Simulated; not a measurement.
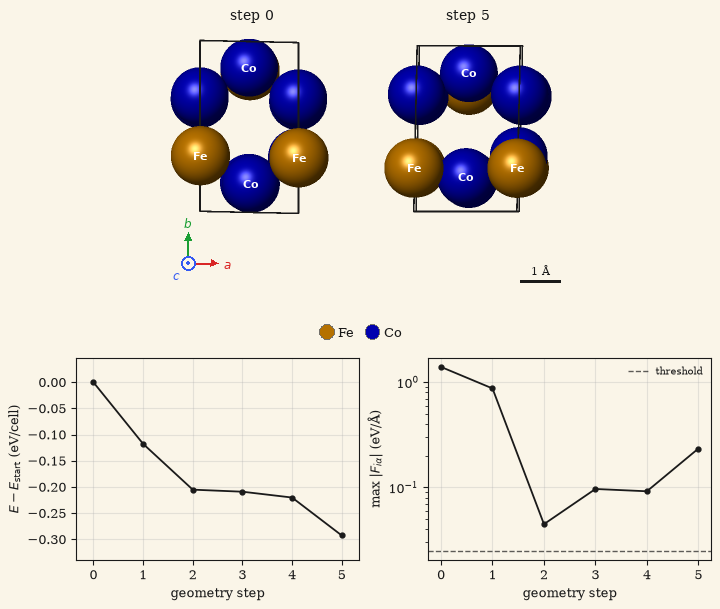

First and last geometry of a relaxation of a crystal of FeCo3 (a generated structure, set up in P1) (coarse preliminary run), with the history of the run. The picture is a spheres-only view of the cell of the calculation, seen along the c axis.

Theory: DFT PBE, scalar-relativistic, plane waves, PAW. (plane-wave cutoff 420 eV; k-point mesh 8 × 6 × 4; occupations gaussian; smearing width 0.2 eV; collinear spin; cell and atoms relaxed; force threshold 0.025 eV/Å; at most 60 steps)

Question: Read the history and describe the run.

Answer: The run was cut off at its time limit before it had confirmed the relaxation, so the last structure need not be the relaxed one. The largest move relative to the cell is that of a Fe atom, 0.30 Å roughly along [−1 −3 0]. Largest moves by element: Fe 0.30 Å, Co 0.23 Å. The volume changes by +1.8 %, with a 2.480 → 2.596 Å (+4.7 %), b 4.302 → 4.172 Å (−3.0 %), c 8.169 → 8.194 Å (+0.3 %), α 90.4° → 90.5°, β 88.6° → 89.4°, γ 91.2° → 88.9°. Some distances before and after: Co–Fe 2.555 → 2.800 Å, Co–Fe 2.495 → 2.740 Å, Co–Fe 2.514 → 2.745 Å, Co–Co 2.327 → 2.551 Å. The space group stays P1 (No. 1). The energy falls by 0.293 eV per cell of the calculation in 5 geometry steps. Largest force component: 1.4 eV/Å at the start, 0.23 eV/Å at the end. The pressure goes from 5.43 to 1.08 GPa.

Timing: the PBE cell relaxation behind this (8 atoms in its input) was stopped at its time limit after 9.2 min of wall time on 4 threads of Intel Xeon at 2.7 GHz, with a peak memory of 1.4 GiB. Command: `dft run input.yaml --threads 4 --pin off --max-ram 8192MiB --backend cpu --events-out ev --progress --plain --runs-dir out`. The host was shared, and the program was a development build.
